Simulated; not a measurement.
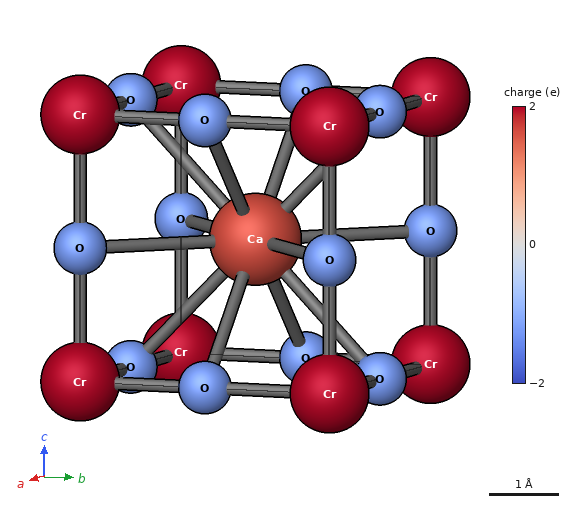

View slightly off an axis, drawn as a ball-and-stick model. One simulation cell is outlined, and atoms on its boundary appear in each equivalent place. The atoms of this CaCrO3 cell are coloured by their Bader charge.

Level of theory and settings: unnamed code, DFT, PAW plane waves, PBE+U, plane waves up to 420 eV, a 6×6×6 grid in reciprocal space, Fermi-Dirac smearing of 0.1 eV, U_eff = 1.87 eV on Cr d, collinear spins. The state is ferromagnetic. The pressure of the cell is -12 GPa.

Q: Summarise the charge transfer.

A: Most positive: Cr; most negative: O. Charges: about Ca +1.6 e; Cr +2.0 e; O -1.2 e.

The model is a generated cell, made by putting these elements into a known structure type (the compound may or may not exist in this form); its atoms and cell weren't optimised. A calculation with the program used it as input.

At this level of theory the cell isn't at rest (stretched, at -12 GPa), so its distances can differ from those at equilibrium, the more so the softer the solid, and its magnetic state may change on relaxation.

Cost: the run behind this (5 atoms in its input) needed 35 s of wall time on one thread (processor not recorded). The program was a development build.
